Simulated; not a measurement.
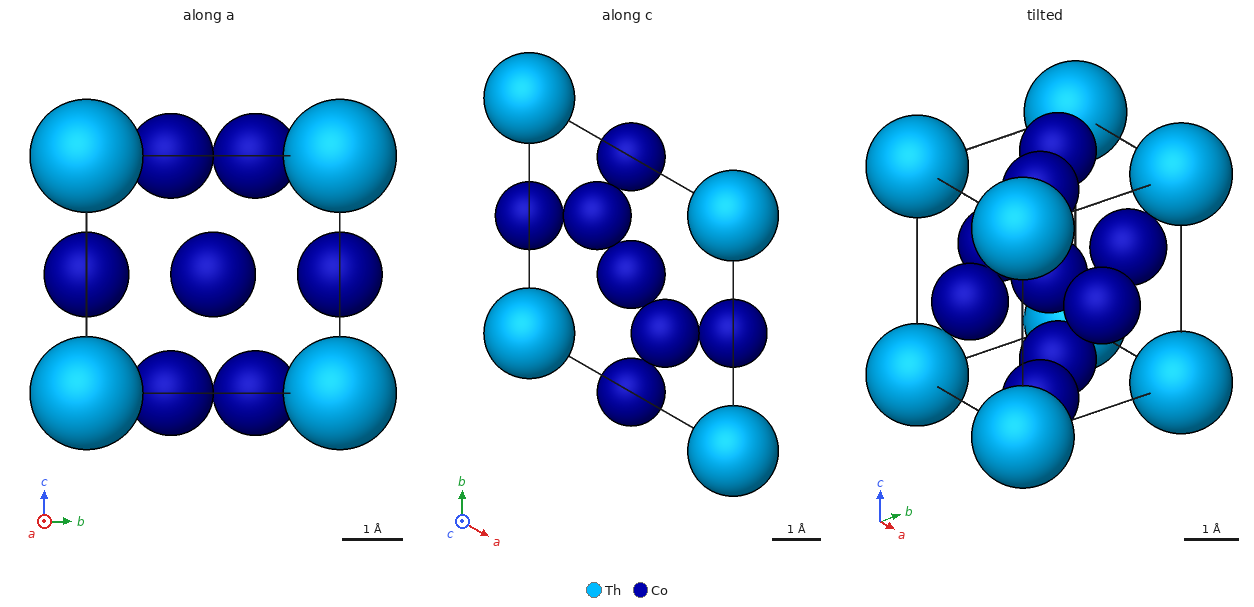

Structure drawing (spheres-only), viewed along the a axis, along the c axis and slightly off an axis. Atoms at the boundary of the conventional unit cell (the box) are drawn once for each face, edge or corner they touch.

Lattice parameters: a = 4.946 Å, b = 4.946 Å, c = 4.012 Å, α = 90.00°, β = 90.00°, γ = 120.00°.

The composition is ThCo5.

**Name the space group.**

P6/mmm (No. 191), with Th on 1a, Co on 2c and Co on 3g.

**Which textbook structure type do you recognise?**

CaCu₅ type.

Its origin is a structure type known for this compound. Earlier steps of the study, as a rule a relaxation of our own, may have changed the cell and positions, so they can lie some per cent off the listed ones. An electronic-structure calculation with the program was run on it.

Timing: a run of the calculation behind this (6 atoms in its input, 2 SCF iterations) took 53 s of wall time on 4 threads of Arm Neoverse V2. The host was shared, so the time is rough. The program was a development build.
